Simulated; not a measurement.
**Run report: EuTe2, band-structure calculation (part 2 of 2)**

The same run, continued: EuTe2 (12 atoms in the cell); DFT PBE, scalar-relativistic, plane waves, PAW, spin-polarised; cutoff 420 eV, 6×6×6 k-mesh, Gaussian smearing of 0.05 eV, collinear spins.

Geometry of the input (Å; fractional positions):
```
6.9547  0.0000  0.0000
0.0000  6.9547  0.0000
0.0000  0.0000  8.1490
Eu 0.0000  0.0000  0.7500
Eu 0.0000  0.0000  0.2500
Te 0.1464  0.3536  0.0000
Te 0.3536  0.1464  0.5000
Te 0.6464  0.1464  0.0000
Te -0.1464  0.3536  0.5000
Eu 0.5000  0.5000  1.2500
Eu 0.5000  0.5000  0.7500
Te 0.6464  0.8536  0.5000
Te 0.8536  0.6464  1.0000
Te 1.1464  0.6464  0.5000
Te 0.3536  0.8536  1.0000
```

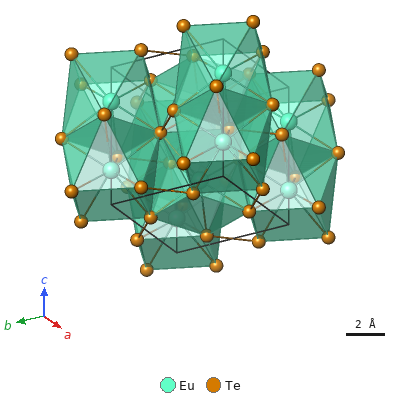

**Figure 1.** The input geometry (polyhedral view of the cell of the calculation, seen at an oblique angle; polyhedra are completed across the faces of the cell). An atom can appear more than once, as a periodic image.

What the program printed, continued
```
  k-point 1 ↑: bands = ["-31.0916", "-31.0909", "-28.0248", "-28.0244", "-26.9057", "-26.9056", "-26.9032", "-26.9029", "-26.8220", "-26.8220", "-26.8219", "-26.8219", "-26.8095", "-26.8095", "-26.8095", "-26.8095", "-26.7965", "-26.7965", "-26.7924", "-26.7923", "-26.7921", "-26.7917", "-26.7908", "-26.7906", "-26.7644", "-26.7644", "-26.7641", "-26.7641", "-26.6192", "-26.6192", "-26.6191", "-26.6191", "-26.6172", "-26.6159", "-26.6158", "-26.6156", "-26.6119", "-26.6114", "-26.6087", "-26.6087",
      "-26.6072", "-26.6072", "-26.6070", "-26.6070", "-9.9195", "-9.9008", "-9.8860", "-9.8860", "-9.8556", "-9.8556", "-7.6635", "-7.6280", "-7.6234", "-7.6234", "-7.5733", "-7.5733", "-2.4142", "-1.9464", "-1.3070", "-1.1457", "-0.1178", "-0.1178", "-0.0938", "-0.0938", "5.4165", "5.5113", "5.7647", "5.8866", "6.5390", "6.5390", "6.6193", "6.6950", "6.6950", "7.1151", "7.1241", "7.2339", "7.9579", "8.0023", "8.1453", "8.1453",
      "8.7887", "8.7887", "9.4529", "9.6545", "10.0018", "10.0018", "10.0132", "10.0132", "10.0156", "10.0156", "10.0312", "10.0343", "10.0588", "10.0631", "10.0631", "10.0739", "10.1036", "10.4388", "11.2042", "11.6453", "11.6453", "11.8657", "11.8657", "12.0852", "12.7443", "13.1182", "13.1409", "13.2483", "13.2483", "13.3315", "13.5281", "13.5606", "13.5805", "13.5805", "13.6717", "14.2218", "14.3787", "14.3787", "14.4887", "14.4959",
      "14.4959", "14.5459", "14.5719", "14.5729", "14.5729", "14.5841", "14.7245", "14.7610", "14.7610", "14.8092", "14.8092", "14.8526", "14.8526", "14.8798", "14.9203", "15.1094", "15.3609", "15.6093", "15.7344", "16.1425", "16.1425", "16.5857", "16.7251", "16.7375", "16.7375", "17.2058", "17.2588", "17.6384", "17.6384", "17.8660", "17.8660", "17.9268", "18.2368", "18.4242", "19.0407", "19.4214", "19.4214", "19.4364", "19.4575", "19.5635",
      "19.6271", "19.7500", "19.8667"]
  k-point 2 ↑: bands = ["-31.0916", "-31.0909", "-28.0248", "-28.0244", "-26.9057", "-26.9056", "-26.9032", "-26.9029", "-26.8220", "-26.8220", "-26.8220", "-26.8220", "-26.8095", "-26.8095", "-26.8095", "-26.8095", "-26.7965", "-26.7965", "-26.7924", "-26.7924", "-26.7921", "-26.7917", "-26.7908", "-26.7906", "-26.7643", "-26.7643", "-26.7642", "-26.7642", "-26.6192", "-26.6192", "-26.6191", "-26.6191", "-26.6171", "-26.6160", "-26.6157", "-26.6156", "-26.6118", "-26.6115", "-26.6087", "-26.6087",
      "-26.6072", "-26.6072", "-26.6070", "-26.6070", "-9.9174", "-9.8990", "-9.8859", "-9.8859", "-9.8556", "-9.8556", "-7.6684", "-7.6314", "-7.6236", "-7.6236", "-7.5734", "-7.5734", "-2.3212", "-2.0513", "-1.2738", "-1.1806", "-0.1177", "-0.1177", "-0.0931", "-0.0931", "5.4409", "5.6405", "5.8869", "6.1141", "6.5745", "6.5745", "6.6645", "6.6645", "6.6897", "6.8207", "7.1197", "7.3174", "7.3935", "7.9424", "8.2663", "8.2663",
      "8.6348", "8.6348", "9.4988", "9.6313", "10.0055", "10.0055", "10.0126", "10.0126", "10.0179", "10.0179", "10.0263", "10.0337", "10.0369", "10.0586", "10.0586", "10.0751", "10.1247", "10.3640", "11.6374", "11.6374", "11.7472", "11.7472", "11.7567", "11.8463", "12.6445", "12.9465", "13.2678", "13.2678", "13.3735", "13.4277", "13.4904", "13.4904", "13.5130", "13.6448", "13.7626", "14.3067", "14.4465", "14.5265", "14.5640", "14.5640",
      "14.5786", "14.5835", "14.5835", "14.5980", "14.6763", "14.6763", "14.7480", "14.7480", "14.7595", "14.8449", "14.9670", "14.9670", "14.9692", "15.0076", "15.1141", "15.1141", "15.4426", "15.4663", "15.4867", "15.9724", "15.9724", "16.2021", "16.4173", "16.4173", "17.1053", "17.3470", "17.4158", "17.4158", "17.6544", "17.7609", "18.0678", "18.0678", "18.1317", "18.2931", "18.5449", "18.7591", "18.7591", "19.1256", "19.6966", "19.7540",
      "19.7650", "20.0310", "20.0310"]
  k-point 39 ↓: bands = ["-31.0913", "-31.0913", "-28.0246", "-28.0246", "-26.9045", "-26.9045", "-26.9045", "-26.9045", "-26.8230", "-26.8230", "-26.8228", "-26.8228", "-26.8084", "-26.8084", "-26.8083", "-26.8083", "-26.7943", "-26.7943", "-26.7943", "-26.7943", "-26.7916", "-26.7916", "-26.7916", "-26.7916", "-26.7642", "-26.7642", "-26.7641", "-26.7641", "-26.6189", "-26.6189", "-26.6184", "-26.6184", "-26.6166", "-26.6166", "-26.6166", "-26.6166", "-26.6101", "-26.6101", "-26.6101", "-26.6101",
      "-26.6071", "-26.6071", "-26.6071", "-26.6071", "-9.9065", "-9.9065", "-9.8911", "-9.8911", "-9.8524", "-9.8524", "-7.6495", "-7.6495", "-7.6350", "-7.6350", "-7.5678", "-7.5678", "-1.7117", "-1.7117", "-1.6811", "-1.6811", "-0.2240", "-0.2240", "-0.2143", "-0.2143", "6.3784", "6.3784", "6.3993", "6.3993", "6.5909", "6.5909", "6.6245", "6.6245", "7.3144", "7.3144", "7.3680", "7.3680", "7.9994", "7.9994", "8.0274", "8.0274",
      "8.1911", "8.1911", "8.2337", "8.2337", "9.9414", "9.9414", "9.9945", "9.9945", "10.0245", "10.0245", "10.0360", "10.0360", "10.0408", "10.0408", "10.0440", "10.0440", "10.0921", "10.0921", "10.7831", "10.7831", "11.0637", "11.0637", "12.4340", "12.4340", "12.5515", "12.5515", "12.8630", "12.8630", "12.9882", "12.9882", "13.5488", "13.5488", "14.1221", "14.1221", "14.2010", "14.2010", "14.2497", "14.2497", "14.5112", "14.5112",
      "14.6882", "14.6882", "14.7020", "14.7020", "14.7405", "14.7405", "14.8089", "14.8089", "14.8186", "14.8186", "14.8495", "14.8495", "14.9157", "14.9157", "15.0011", "15.0011", "15.6625", "15.6625", "15.8464", "15.8464", "16.1901", "16.1901", "16.3230", "16.3230", "17.7889", "17.7889", "17.8260", "17.8260", "17.9450", "17.9450", "18.0152", "18.0152", "18.4902", "18.4902", "18.7323", "18.7323", "19.5289", "19.5289", "19.6860", "19.6860",
      "20.0786", "20.0786", "20.1422"]
--- Löwdin populations: 12 sites ---
  site symbol       q [e]    m [muB]
     0     Eu     16.9746     6.9633
     1     Eu     16.9746    -6.9633
     2     Te     15.9706     0.0000
     3     Te     15.9706     0.0000
     4     Te     15.9706     0.0000
     5     Te     15.9706     0.0000
     6     Eu     16.9746    -6.9633
     7     Eu     16.9746     6.9633
     8     Te     15.9706     0.0000
     9     Te     15.9706     0.0000
    10     Te     15.9706     0.0000
    11     Te     15.9706     0.0000
  spilling = 0.001719 (of n_electrons = 196.000000)
--- Occupation matrices: 4 shells (Löwdin-built; ε = 2.00e-2, provisional) ---
  Eu0 f_4F: site group D4 (422)
  Eu0 f_4F up     Tr n = 6.8348  λ = 0.945 0.960 0.980 0.980 0.989 0.989 0.991  [2× z(x2-y2) 0.50 B1(0.50) | 5× z3 0.20 E(0.80)]
  Eu0 f_4F dn     Tr n = 0.0296  λ = 0.003 0.003 0.003 0.004 0.004 0.006 0.007  [7× z3 0.14 E(0.57)]
  Eu1 f_4F: site group D4 (422)
  Eu1 f_4F up     Tr n = 0.0296  λ = 0.003 0.003 0.003 0.004 0.004 0.006 0.007  [7× z3 0.14 E(0.57)]
  Eu1 f_4F dn     Tr n = 6.8348  λ = 0.945 0.960 0.980 0.980 0.989 0.989 0.991  [2× z(x2-y2) 0.50 B1(0.50) | 5× z3 0.20 E(0.80)]
  Eu6 f_4F: site group D4 (422)
  Eu6 f_4F up     Tr n = 0.0296  λ = 0.003 0.003 0.003 0.004 0.004 0.006 0.007  [7× z3 0.14 E(0.57)]
  Eu6 f_4F dn     Tr n = 6.8348  λ = 0.945 0.960 0.980 0.980 0.989 0.989 0.991  [2× z(x2-y2) 0.50 B1(0.50) | 5× z3 0.20 E(0.80)]
  Eu7 f_4F: site group D4 (422)
  Eu7 f_4F up     Tr n = 6.8348  λ = 0.945 0.960 0.980 0.980 0.989 0.989 0.991  [2× z(x2-y2) 0.50 B1(0.50) | 5× z3 0.20 E(0.80)]
  Eu7 f_4F dn     Tr n = 0.0296  λ = 0.003 0.003 0.003 0.004 0.004 0.006 0.007  [7× z3 0.14 E(0.57)]
  Tr n, λ and their labels are of the run-group-symmetrised matrices; stabiliser: 32 of 64 elements of G0×{1,Θ} (closed), max defect 1.0e-7 at τ = 4.2e-3
```

File populations.tsv
```
# site	symbol	l	j	q_up	q_dn
# orbitals = lowdin
# n_electrons = 196.000000
# spilling = 0.001719
# projection_atom_Eu: [Kr 4d10] 4f7 5s2 5p6 5d0 6s2
0	Eu	0_5S	-	0.986728	0.989677
0	Eu	0_6S	-	0.242738	0.219297
0	Eu	1_5P	-	2.995462	2.992949
0	Eu	2_5D	-	0.909278	0.774072
0	Eu	3_4F	-	6.834752	0.029646
1	Eu	0_5S	-	0.989677	0.986728
1	Eu	0_6S	-	0.219297	0.242738
1	Eu	1_5P	-	2.992949	2.995462
1	Eu	2_5D	-	0.774072	0.909278
1	Eu	3_4F	-	0.029646	6.834753
2	Te	0_5S	-	0.866146	0.866146
2	Te	1_5P	-	2.120368	2.120368
2	Te	2_4D	-	4.998784	4.998784
3	Te	0_5S	-	0.866146	0.866146
3	Te	1_5P	-	2.120368	2.120368
3	Te	2_4D	-	4.998784	4.998784
4	Te	0_5S	-	0.866146	0.866146
4	Te	1_5P	-	2.120368	2.120368
4	Te	2_4D	-	4.998784	4.998784
5	Te	0_5S	-	0.866146	0.866146
5	Te	1_5P	-	2.120368	2.120368
5	Te	2_4D	-	4.998784	4.998784
6	Eu	0_5S	-	0.989677	0.986728
6	Eu	0_6S	-	0.219297	0.242738
6	Eu	1_5P	-	2.992949	2.995462
6	Eu	2_5D	-	0.774072	0.909278
6	Eu	3_4F	-	0.029646	6.834753
7	Eu	0_5S	-	0.986728	0.989677
7	Eu	0_6S	-	0.242738	0.219297
7	Eu	1_5P	-	2.995462	2.992949
7	Eu	2_5D	-	0.909278	0.774072
7	Eu	3_4F	-	6.834752	0.029646
8	Te	0_5S	-	0.866146	0.866146
8	Te	1_5P	-	2.120368	2.120368
8	Te	2_4D	-	4.998784	4.998784
9	Te	0_5S	-	0.866146	0.866146
9	Te	1_5P	-	2.120368	2.120368
9	Te	2_4D	-	4.998784	4.998784
10	Te	0_5S	-	0.866146	0.866146
10	Te	1_5P	-	2.120368	2.120368
10	Te	2_4D	-	4.998784	4.998784
11	Te	0_5S	-	0.866146	0.866146
11	Te	1_5P	-	2.120368	2.120368
11	Te	2_4D	-	4.998784	4.998784
```

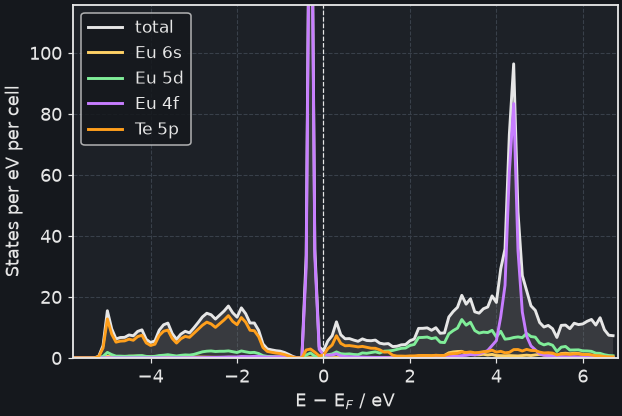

**Figure 2.** Density of states (projected on Löwdin-orthogonalised atomic shells), with energies from the Fermi level. There are states at the Fermi level: a metal at this level of theory.

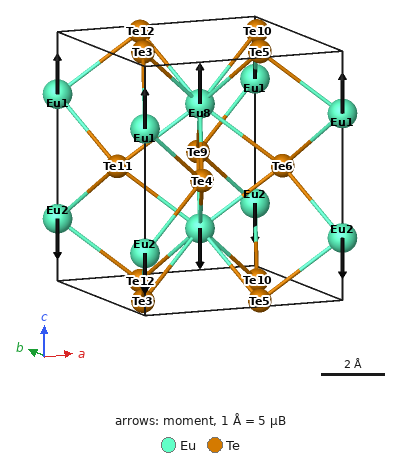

**Figure 3.** Magnetic moments of the sites as black arrows (ball-and-stick view of the cell of the calculation, seen slightly off an axis; atoms are numbered from 1 in the order of the input); small moments hardly show. The run is collinear, so the axis drawn is arbitrary. Site moments: Eu2, Eu7 (−6.80 μB); Eu1, Eu8 (6.80 μB). They are counted near the atoms and needn't add up to the moment of the cell.

Summary

```tsv
quantity	value
outcome	converged
space group (tolerance 0.01 Å)	I4/mcm (140)
electrons treated	196
free energy	−90919.1868 eV
Fermi energy	10.337 eV
gap on the k-point mesh	none (metallic)
net moment of the cell	0.00 μB
integrated absolute moment	28.07 μB
pressure	0.02 GPa
largest force (length of the vector)	0.012 eV/Å
wall time	7 min (CPU time 28 min)
peak memory	6.7 GiB
```

Hardware used: 4 threads of Arm Neoverse V1. The host was shared with other jobs. The program was a development build.
